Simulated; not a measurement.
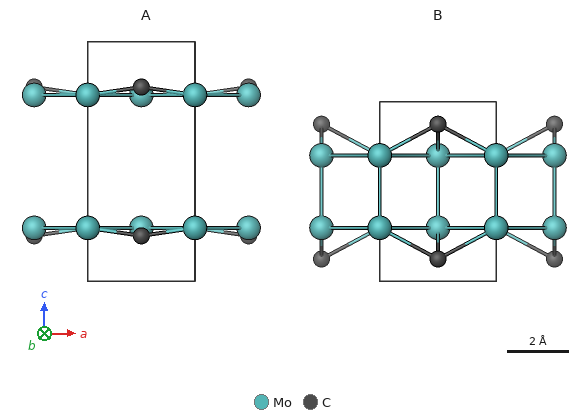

Two geometries of solid Mo2C (a generated structure, set up in P4/mmm) (coarse preliminary run), drawn at one scale. One is the start of a relaxation, the other its converged end. A ball-and-stick model of the cell of the calculation, seen along the b axis.

The calculation used DFT PBE, scalar-relativistic, plane waves, PAW. Settings: plane-wave cutoff 420 eV; k-point mesh 6 × 6 × 2; occupations gaussian; smearing width 0.1 eV; no spin polarisation; cell and atoms relaxed; force threshold 0.04 eV/Å; at most 70 steps.

Q: Which geometry has the lower energy?

A: Structure B is the relaxed one. The largest moves relative to the cell, 0.45 Å, are those of Mo atoms. By element the largest moves are Mo 0.45 Å, C 0.39 Å. The drawn cell changes as follows: a = b 3.544 → 3.850 Å (+8.6 %), c 7.925 → 5.932 Å (−25.2 %); the volume changes by −11.7 %. Among the contacts that change: Mo–Mo 4.394 → 2.392 Å, C–C 3.007 → 1.475 Å, C–Mo 1.791 → 2.184 Å, Mo–Mo 2.506 → 2.723 Å. New near contacts form: C–C (3.01 → 1.47 Å), Mo–Mo (4.39 → 2.39 Å). Among the angles between lasting bonds that change: C–Mo–C 163.2° → 123.6°, Mo–C–Mo 163.2° → 123.6°, Mo–C–Mo 88.8° → 77.1°. The space group stays P4/mmm (No. 123). After 15 accepted moves (16 points after the start) the energy has fallen by 2129 meV per atom. Largest force component: 6.1 eV/Å at the start, 0.035 eV/Å at the end. Pressure: 65.87 GPa at the start and 0.18 GPa at the end. At 1 point the geometry stayed and the basis and grid were re-selected for the new cell (energy shift of 2.3 meV per atom at most each time). The run took 78 s on 1 thread of Intel(R) Xeon(R) Platinum 8259CL CPU @ 2.50GHz (Skylake/Cascade Lake), on a shared host, peak memory 0.45 GiB.

Limits of the set-up: the k-point mesh may be coarse for a cell with partly filled bands; without a dispersion correction the spacing of layers or molecules that only dispersion holds together is unreliable.
